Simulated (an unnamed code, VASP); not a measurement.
# Cross-check of Co (zigzag Co chain, bond 2.3 A) between VASP and the unnamed code

Aim: how closely do two programs agree when they are given the same cell, functional and k mesh?

Program: the unnamed code. Level of theory: plane waves, with VASP 6.6.1 beside it; single point at LDA and single point at LDA, DFT+U. Results are calculated unless marked as measured.

### 1. Starting point

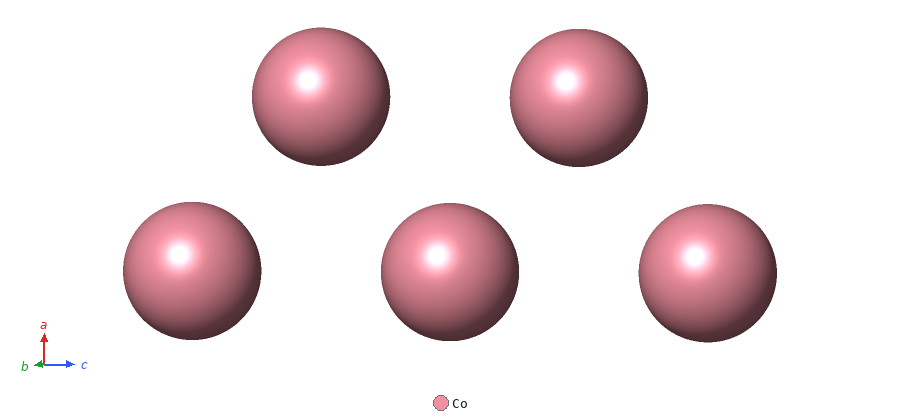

The starting structure, seen from the side, with the c axis across the page (cobalt pink). 1×1×2 cells are drawn. Some periodic images of atoms are drawn too.

The cell holds 2 atoms: 2 Co. Cell: a = 12.000 Å, b = 12.000 Å, c = 2.760 Å, α = 90.0°, β = 90.0°, γ = 90.0°. Model lattice. Vacuum lies along a and b. The structure's axis is c.

### 2. VASP: single point, LDA

A single point gives forces, pressure and levels at one fixed geometry, so differences don't come from the geometry; what else differs is listed under the comparison.

Lines of VASP's logs that name or quote its potential files are left out.

INCAR

```
SYSTEM = Co
PREC = Normal
ENCUT = 350
EDIFF = 1E-06
NELM = 150
ISMEAR = 0
SIGMA = 0.1
LREAL = .FALSE.
ALGO = Normal
GGA = CA
NBANDS = 18
ISPIN = 2
MAGMOM = 2 2
LASPH = .TRUE.
LMAXMIX = 4
LORBIT = 11
LWAVE = .FALSE.
LCHARG = .FALSE.
NCORE = 2
AMIX = 0.2
BMIX = 1E-04
AMIX_MAG = 0.8
BMIX_MAG = 1E-04
NEDOS = 1200
```

POSCAR

```
Co
1.0
   12.0000000000      0.0000000000      0.0000000000
    0.0000000000     12.0000000000      0.0000000000
    0.0000000000      0.0000000000      2.7600000000
Co
2
Direct
    0.4233333333      0.5000000000      0.0000000000
    0.5766666667      0.5000000000      0.5000000000
```

KPOINTS

```
Automatic mesh
0
Gamma
1 1 15
0 0 0
```

Potentials, in the order of the species: Co (LDA family, release 64).

The run is started by

```console
$ mpirun -np 2 vasp_std
```

Numbers of over 12 decimals in the logs are rounded to 6 here.

What it wrote:

```text
[banner, memory and clock lines left out]
running    2 mpi-ranks, on    1 nodes
 distrk:  each k-point on    2 cores,    1 groups
 distr:  one band on    2 cores,    1 groups

 POSCAR found type information on POSCAR Co
 POSCAR found :  1 types and       2 ions
 LDA part: xc-table for (Slater(with rela. corr.)+CA(PZ))
 , standard interpolation
 POSCAR, INCAR and KPOINTS ok, starting setup
 FFT: planning ... GRIDC
 FFT: planning ... GRID_SOFT
 FFT: planning ... GRID
 WAVECAR not read
 entering main loop
       N       E                     dE             d eps       ncg     rms          rms(c)
DAV:   1     0.777859471243E+02    0.77786E+02   -0.40635E+03   576   0.480E+02
DAV:   2    -0.626690327172E+01   -0.84053E+02   -0.77369E+02   624   0.165E+02
DAV:   3    -0.108213743847E+02   -0.45545E+01   -0.42353E+01   710   0.431E+01
DAV:   4    -0.109262732813E+02   -0.10490E+00   -0.10251E+00   688   0.815E+00
DAV:   5    -0.109284766451E+02   -0.22034E-02   -0.22031E-02   760   0.730E-01    0.100E+01
DAV:   6    -0.100532328220E+02    0.87524E+00   -0.43372E+00   644   0.248E+01    0.491E+00
DAV:   7    -0.983131061731E+01    0.22192E+00   -0.35974E-01   704   0.432E+00    0.338E+00
DAV:   8    -0.976297554757E+01    0.68335E-01   -0.31588E-01   638   0.503E+00    0.207E+00
DAV:   9    -0.977057398404E+01   -0.75984E-02   -0.38284E-02   714   0.149E+00    0.175E+00
DAV:  10    -0.976098387993E+01    0.95901E-02   -0.92318E-03   656   0.147E+00    0.107E+00
DAV:  11    -0.975642336699E+01    0.45605E-02   -0.24244E-02   734   0.848E-01    0.717E-01
DAV:  12    -0.975905320138E+01   -0.26298E-02   -0.44931E-03   642   0.768E-01    0.337E-01
DAV:  13    -0.975981850669E+01   -0.76531E-03   -0.19663E-03   638   0.542E-01    0.130E-01
DAV:  14    -0.976009390791E+01   -0.27540E-03   -0.23964E-04   644   0.211E-01    0.785E-02
DAV:  15    -0.976001100415E+01    0.82904E-04   -0.75064E-05   744   0.136E-01    0.390E-02
DAV:  16    -0.976002549363E+01   -0.14489E-04   -0.53139E-05   628   0.802E-02    0.254E-02
DAV:  17    -0.976005965388E+01   -0.34160E-04   -0.43463E-06   580   0.325E-02    0.111E-02
DAV:  18    -0.976006670297E+01   -0.70491E-05   -0.23597E-06   576   0.141E-02    0.442E-03
DAV:  19    -0.976006773181E+01   -0.10288E-05   -0.27839E-07   438   0.535E-03    0.329E-03
DAV:  20    -0.976006781818E+01   -0.86367E-07   -0.14865E-07   460   0.451E-03
   1 F= -.97600678E+01 E0= -.97312549E+01  d E =-.576259E-01  mag=     4.3983
```

Parts of OUTCAR (step 2):

```text
ion  position               nearest neighbor table
   1  0.423  0.500  0.000-   2 2.30   2 2.30
   2  0.577  0.500  0.500-   1 2.30   1 2.30

  LATTYP: Found a simple tetragonal cell.
 ALAT       =    12.0000000000
 C/A-ratio  =     0.2300000000

 Subroutine GETGRP returns: Found  8 space group operations
 (whereof  4 operations were pure point group operations)

The static configuration has the point symmetry C_2v.
 The point group associated with its full space group is D_2h.

 Found      8 irreducible k-points:

   k-points           NKPTS =      8   k-points in BZ     NKDIM =      8   number of bands    NBANDS=     18

   dimension x,y,z NGX =    56 NGY =   56 NGZ =   14
   dimension x,y,z NGXF=   112 NGYF=  112 NGZF=   28

   ENCUT  =  350.0 eV  25.72 Ry    5.07 a.u.  18.31 18.31  4.21*2*pi/ulx,y,z

   NELECT =      18.0000    total number of electrons

 k-points in reciprocal lattice and weights: Automatic mesh
   0.00000000  0.00000000  0.00000000       0.067
   0.00000000  0.00000000  0.06666667       0.133
   0.00000000  0.00000000  0.13333333       0.133
   0.00000000  0.00000000  0.20000000       0.133
   0.00000000  0.00000000  0.26666667       0.133
   0.00000000  0.00000000  0.33333333       0.133
   0.00000000  0.00000000  0.40000000       0.133
   0.00000000  0.00000000  0.46666667       0.133

 average (electrostatic) potential at core
       1 -91.7309       2 -91.7309

 E-fermi :  -3.5445

 spin component 1
 k-point     1 :       0.0000    0.0000    0.0000
  band No.  band energies     occupation
    ...
      8      -5.3563      1.00000
      9      -5.3038      1.00000
     10      -5.0159      1.00000
     11      -4.3726      1.00000
     12      -4.1047      1.00000
     13      -2.3179      0.00000
     14      -1.2489      0.00000
     15       0.4526      0.00000
     16       0.7090      0.00000
     17       1.3719      0.00000
    ...

 k-point     2 :       0.0000    0.0000    0.0667
  band No.  band energies     occupation
    ...
      8      -5.3233      1.00000
      9      -5.2893      1.00000
     10      -5.0670      1.00000
     11      -4.4448      1.00000
     12      -4.0058      1.00000
     13      -2.1861      0.00000
     14      -1.1096      0.00000
     15       0.5393      0.00000
     16       0.7989      0.00000
     17       1.4650      0.00000
    ...

 k-point     3 :       0.0000    0.0000    0.1333
  band No.  band energies     occupation
    ...
      8      -5.2586      1.00000
      9      -5.2358      1.00000
     10      -5.1883      1.00000
     11      -4.6075      1.00000
     12      -3.7213      0.99378
     13      -1.8170      0.00000
     14      -0.7296      0.00000
     15       0.7985      0.00000
     16       1.0673      0.00000
     17       1.7421      0.00000
    ...

 k-point     4 :       0.0000    0.0000    0.2000
  band No.  band energies     occupation
    ...
      7      -5.3619      1.00000
      8      -5.3172      1.00000
      9      -5.2296      1.00000
     10      -5.1842      1.00000
     11      -4.7552      1.00000
     12      -3.2738      0.00006
     13      -1.2573      0.00000
     14      -0.1746      0.00000
     15       1.2270      0.00000
     16       1.5116      0.00000
    ...

 k-point     5 :       0.0000    0.0000    0.2667
  band No.  band energies     occupation
    ...
      7      -5.4044      1.00000
      8      -5.3091      1.00000
      9      -5.2113      1.00000
     10      -5.1674      1.00000
     11      -4.8284      1.00000
     12      -2.6779      0.00000
     13      -0.5391      0.00000
     14       0.5093      0.00000
     15       1.8183      0.00000
     16       2.1287      0.00000
    ...

 k-point     6 :       0.0000    0.0000    0.3333
  band No.  band energies     occupation
    ...
      7      -5.4300      1.00000
      8      -5.2085      1.00000
      9      -5.1819      1.00000
     10      -4.9104      1.00000
     11      -4.7286      1.00000
     12      -1.9438      0.00000
     13       0.3217      0.00000
     14       1.2738      0.00000
     15       2.3741      0.00000
     16       2.5551      0.00000
    ...

  Total       -3.5551982     -0.0702063     -6.4574568      0.0000000      0.0000000      0.0000000
  in kB      -14.3318690     -0.2830188    -26.0315795      0.0000000      0.0000000      0.0000000
  external PRESSURE =     -13.5488224 kB  Pullay stress =       0.0000000 kB

  energy-cutoff  :      350.00
  volume of cell :      397.44
      direct lattice vectors                 reciprocal lattice vectors
    12.000000000  0.000000000  0.000000000     0.083333333  0.000000000  0.000000000
     0.000000000 12.000000000  0.000000000     0.000000000  0.083333333  0.000000000
     0.000000000  0.000000000  2.760000000     0.000000000  0.000000000  0.362318841

 POSITION                                       TOTAL-FORCE (eV/Angst)
 -----------------------------------------------------------------------------------
      5.08000      6.00000      0.00000         1.900388      0.000000      0.000000
      6.92000      6.00000      1.38000        -1.900388      0.000000      0.000000
 -----------------------------------------------------------------------------------
    total drift:                                0.000000      0.000000      0.000000

  FREE ENERGIE OF THE ION-ELECTRON SYSTEM (eV)
  ---------------------------------------------------
  free  energy   TOTEN  =        -9.7600678182 eV

  energy  without entropy=       -9.7024419028  energy(sigma->0) =       -9.73125486

 total charge
# of ion       s       p       d       tot
------------------------------------------
    1        0.470   0.185   7.214   7.870
    2        0.470   0.185   7.214   7.870
--------------------------------------------------
tot          0.940   0.371  14.429  15.739

 magnetization (x)
# of ion       s       p       d       tot
------------------------------------------
    1        0.034   0.011   2.005   2.050
    2        0.034   0.011   2.005   2.050
--------------------------------------------------
tot          0.067   0.023   4.010   4.100

[... 6 further parts left out ...]
```

### 3. The unnamed code: single point, LDA

The unnamed code runs on its default PAW (the set named soft_2) files.

The same cell, functional (in two slightly different forms), mesh and smearing now go to the unnamed code, which takes its cutoff from its data sets.

input.yaml

```yaml
crystal:
  lattice:
    - [12.0, 0.0, 0.0]
    - [0.0, 12.0, 0.0]
    - [0.0, 0.0, 2.76]
  atoms:
    - { symbol: Co, position: [0.4233333333, 0.5, 0.0], spin: 2.0 }
    - { symbol: Co, position: [0.5766666667, 0.5, 0.5], spin: 2.0 }
hamiltonian:
  xc: lda
  pseudopotentials: { kind: paw }
magnetization:
  spin_polarized: true
kpoints:
  mp_grid: { grid: [1, 1, 15] }
scf:
  occupations: { method: gaussian, width: 0.1 }
  n_extra_bands: 8
output:
  forces: true
  eigenvalues: true
```

The run is started by

```console
$ dft run input.yaml --threads 2 --pin off --max-ram 4608MiB --backend cpu --events-out ev --progress --plain --runs-dir out
```

What it wrote:

```text
scf.n_extra_bands = 8 over 17 filled bands (N_el = 34.0): the run solves 25 bands
Engine: dft, aarch64-unknown-linux-gnu
Pseudopotentials: kind: paw
Pseudopotential: Co, paw, valence charge 17, recommended cutoff 420 eV (normal), Co.paw
Functional definition: SPW92
  exchange = slater_x
  correlation = pw_c
Crystal: 2 atoms, lattice volume = 397.440 Å³
Basis set: ecut = 420 eV, 7793 PW (Γ)
Bands: 25, of which v1, the nominal top of the filled ones, is band 17 counted from 1 (16 counted from 0)
Symmetry: 8 space group operations
Space group: Pmma (ITA 51), of the structure as read, at distance tolerance 7.4e-5 Å
Magnetic group: BNS 51.289 (UNI 387), of the structure as read, at distance tolerance 7.4e-5 Å
k-points: 8 of 15
Non-local potential: Co, projectors of the file, l = 0: 3, l = 1: 2, l = 2: 3, l = 3: 1
PAW form: soft (Blöchl's): semilocal exchange-correlation on the pseudo side does not see the compensation charge
PAW frozen core: Co, regenerated for the run's functional, and the local potential with it (the file was generated under x = pbe(κ = 0.804, μ = 0.219515), c = pbe(β = 0.066725))
PAW one-centre angular grid: Co, 590 points (default); XC on 64 Gauss nodes
Initial density: superposition of atomic densities (neutral atoms: chi_scale 0, normalization atom)
Starting moments: Σ|m| = 4 μB on 2 of 2 sites
Initial wavefunctions: pseudopotential atomic-orbital guess
Functional: x = slater, c = lda
SCF iter   1: F=—  HF=-10117.735881 eV  |F-HF|=—  |Δ(HF+E_count)|=         —  Δρ=1.89e-2 (↑1.89e-2 ↓1.15e-2)  dr2=4.47e0  dr2_m=4.92e-1  M=4.324 μB ∫|m|=4.438 μB  β_m=0.30  ethr=3.10e-3  ⟨swp⟩=7.2  Hψ=2293  notcnv=0
Mixer restart at iter 1: flushing history
preconditioner: auto → LDOS  [metal: Δε(μ)=0.065 eV  Ē_g=5.648 eV  σ=0.100 eV  W_gap=0.36  n_scr=36 (ndim 8)  ℏωp=7.9 eV  f_vac=0.803  D(μ)=10.48/eV (n_scr^D=56)]
spin=Collinear: LDOS preconditioning applied to the charge; magnetization (m = ρ↑ − ρ↓) channel mixes plain (no charge-response kernel on spin).
SCF iter   2: F=—  HF=-10118.036379 eV  |F-HF|=—  |Δ(HF+E_count)|=   3.00e-1  Δρ=1.15e-2 (↑1.15e-2 ↓8.09e-3)  dr2=1.24e0  dr2_m=2.59e-1  M=4.390 μB ∫|m|=4.538 μB  β_m=0.48  ethr=3.10e-3  ⟨swp⟩=3.0  Hψ=822  notcnv=0  defer=29
SCF iter   3: F=—  HF=-10118.845558 eV  |F-HF|=—  |Δ(HF+E_count)|=   8.09e-1  Δρ=3.12e-3 (↑2.79e-3 ↓3.12e-3)  dr2=7.05e-2  dr2_m=1.84e-2  M=4.408 μB ∫|m|=4.588 μB  β_m=0.64  ethr=3.10e-3  ⟨swp⟩=3.0  Hψ=721  notcnv=0  defer=29
SCF iter   4: F=—  HF=-10119.003795 eV  |F-HF|=—  |Δ(HF+E_count)|=   1.58e-1  Δρ=1.44e-3 (↑1.10e-3 ↓1.44e-3)  dr2=8.14e-3  dr2_m=2.86e-3  M=4.401 μB ∫|m|=4.590 μB  β_m=0.82  ethr=2.07e-4  ⟨swp⟩=2.4  Hψ=767  notcnv=0  defer=29
SCF iter   5: F=—  HF=-10119.015571 eV  |F-HF|=—  |Δ(HF+E_count)|=   1.18e-2  Δρ=7.53e-4 (↑7.53e-4 ↓4.70e-4)  dr2=2.99e-3  dr2_m=3.15e-4  M=4.402 μB ∫|m|=4.595 μB  β_m=0.85  ethr=2.39e-5  ⟨swp⟩=2.1  Hψ=596  notcnv=0  defer=29
SCF iter   6: F=—  HF=-10119.016077 eV  |F-HF|=—  |Δ(HF+E_count)|=   5.06e-4  Δρ=5.02e-4 (↑5.02e-4 ↓4.71e-4)  dr2=1.80e-3  dr2_m=5.25e-5  M=4.402 μB ∫|m|=4.592 μB  β_m=0.67  ethr=8.81e-6  ⟨swp⟩=2.6  Hψ=692  notcnv=0  defer=29
SCF iter   7: F=—  HF=-10119.015609 eV  |F-HF|=—  |Δ(HF+E_count)|=   4.68e-4  Δρ=1.04e-4 (↑1.04e-4 ↓7.90e-5)  dr2=1.12e-5  dr2_m=2.46e-5  M=4.402 μB ∫|m|=4.594 μB  β_m=0.83  ethr=5.31e-6  ⟨swp⟩=2.1  Hψ=599  notcnv=0  defer=29
SCF iter   8: F=—  HF=-10119.015688 eV  |F-HF|=—  |Δ(HF+E_count)|=   7.89e-5  Δρ=2.90e-5 (↑2.90e-5 ↓2.20e-5)  dr2=1.74e-6  dr2_m=1.60e-6  M=4.402 μB ∫|m|=4.593 μB  β_m=0.90  ethr=3.31e-8  ⟨swp⟩=2.2  Hψ=698  notcnv=0  defer=29
SCF iter   9: F=—  HF=-10119.015698 eV  |F-HF|=—  |Δ(HF+E_count)|=   9.92e-6  Δρ=5.65e-6 (↑5.54e-6 ↓5.65e-6)  dr2=1.01e-7  dr2_m=5.02e-8  M=4.402 μB ∫|m|=4.593 μB  β_m=0.95  ethr=5.12e-9  ⟨swp⟩=2.1  Hψ=556  notcnv=0  defer=29
SCF iter  10: F=—  HF=-10119.015699 eV  |F-HF|=—  |Δ(HF+E_count)|=   5.78e-7  Δρ=1.29e-6 (↑8.10e-7 ↓1.29e-6)  dr2=2.64e-9  dr2_m=2.65e-9  M=4.402 μB ∫|m|=4.593 μB  β_m=0.97  ethr=2.98e-10  ⟨swp⟩=2.3  Hψ=618  notcnv=0  defer=29
iter 11 did not close the SCF: its close was put off for the exchange–correlation potential of the local minority spin (scf_convergence_deferred on its scf_iter line)
SCF iter  11: F=-10119.015699 eV  HF=-10119.015699 eV  |F-HF|=3.89e-10  |Δ(HF+E_count)|=   5.77e-9  Δρ=8.95e-7 (↑2.06e-7 ↓8.95e-7)  dr2=1.23e-9  dr2_m=6.81e-10  M=4.402 μB ∫|m|=4.593 μB  β_m=0.91  ethr=7.77e-12  ⟨swp⟩=10.6  Hψ=1905  notcnv=0
iter 12 met the thresholds in force, and the SCF goes on: an eigenvalue changes by 1.24 meV, over its tolerance of 1.00 meV (output.eigenvalues, Limitations)
SCF iter  12: F=-10119.015698 eV  HF=-10119.015698 eV  |F-HF|=1.22e-10  |Δ(HF+E_count)|=   6.06e-7  Δρ=1.64e-7 (↑7.97e-8 ↓1.64e-7)  dr2=2.21e-10  dr2_m=1.55e-11  M=4.402 μB ∫|m|=4.593 μB  β_m=0.85  ethr=3.61e-12  ⟨swp⟩=4.2  Hψ=1345  notcnv=0
SCF iter  13: F=-10119.015698 eV  HF=-10119.015698 eV  |F-HF|=7.28e-12  |Δ(HF+E_count)|=  3.64e-12  Δρ=1.14e-7 (↑1.75e-8 ↓1.14e-7)  dr2=2.54e-11  dr2_m=1.08e-11  M=4.402 μB ∫|m|=4.593 μB  ethr=1.00e-12  ⟨swp⟩=1.1  Hψ=932  notcnv=0
SCF 1 converged in 13 iterations: F = -10119.015698 eV  dr2 = 2.54e-11
  greatest PAW one-centre occupation: 1.004 electrons in one spin orbital (limit 2), on the Co atom at site 1 (counted from 0), in its partial waves of l = 1
SCF converged after 13 iterations
an eigenvalue changed by more than its tolerance at an iteration that met the thresholds in force, so the SCF went on 1 time: the last check found none over its tolerance
Magnetization: 4.4021 μB (19.2011 up, 14.7989 down)
Absolute magnetization: 4.5938 μB (∫|ρ↑−ρ↓|, with the PAW one-centre terms)
Spin contamination: 0.0498 ħ² per cell (⟨S²⟩ above its minimum at these occupations)
Per-site moments (μB) at R_I (Å): [(2.017369, 0.948750000264), (2.017369, 0.948750000264)]
Free energy (F): -10119.015698 eV
Harris-Foulkes:  -10119.015698 eV  (|F-HF|=7.28e-12)
Internal energy: -10118.959165 eV  (E = F + TS)
E sigma→0 (E₀):  -10118.987432 eV
Entropy (-TS):   -0.056533 eV (-28.266 meV/atom)
Fermi energy:    -3.047507 eV
--- Per-component energies (eV) ---
  E_band       = -1208.613884
  E_kinetic    = 898.157915
  E_local      = -19599.557809  (includes V_loc(G=0)·N_el)
  E_nonlocal   = 935.449992
  E_hartree    = 8975.121866
  E_xc         = -304.809933
  E_vxc        = -395.599493  (∫ρ·V_xc dr)
  E_paw        = -2915.833710  (= ΣΔE_a)
  E_vpaw       = -997.308922  (= ΣTr[D̂ρ^β])
  E_aug_tail   = 0.000060  (compensation charges beyond the density's cutoff)
  E_ewald      = 1891.675953
  E_core_change = 0.836501  (= ΣΔE_core)
  E_smearing   = -0.056533  (= −TS)
  E_closure    = -0.000000  (closes the sum)
  Σ components = -10119.015698   (vs F -10119.015698, Δ=0.00e0)
--- Forces (eV/Å), atoms counted from 1 ---
  atom   1  Co     1.90589906     0.00000000     0.00000000
  atom   2  Co    -1.90589906     0.00000000     0.00000000
  max |Σ_I F_I| component: 2.22e-16 eV/Å
--- Band table (eV; the first three rows and the last of 16) ---
  k-point 0 ↑: bands = [... 13 lower, -5.0609, -5.0247, -4.9505, -4.8885, -4.6077, -3.9558, -3.7086, -1.8840, ... 4 higher]
  k-point 1 ↑: bands = [... 13 lower, -5.1969, -4.9464, -4.9185, -4.8737, -4.6589, -4.0287, -3.6096, -1.7522, ... 4 higher]
  k-point 2 ↑: bands = [... 13 lower, -5.3696, -4.9420, -4.8426, -4.8311, -4.7806, -4.1933, -3.3248, -1.3828, ... 4 higher]
  k-point 7 ↓: bands = [... 13 lower, -3.0818, -3.0216, -2.8842, -2.8690, -2.7813, -1.3248, -0.2612, 1.7188, ... 4 higher]
```

Run time: 12 s. Hardware: 2 threads of Arm Neoverse V2, shared host; peak memory 0.57 GiB.

Reading the cycles: dr2 is the Hartree energy of the density residual (eV), the measure of convergence; HF is the Harris–Foulkes estimate of the energy, which meets the free energy F at convergence.

(Part 1 of 2 ends here.)

[Lines on the potential files, build, host, timing and source positions are cut from VASP's logs without a mark.]

[Logs are printed without paths, hosts, clocks, repeated set-up lines and the standing remarks that a program may print on its own settings, such as how far it seeks lower states.]

[Hosts, paths, dates, database ids (printed as entryN), source tags and the programs' standing remarks are cut or masked in the printed files.]
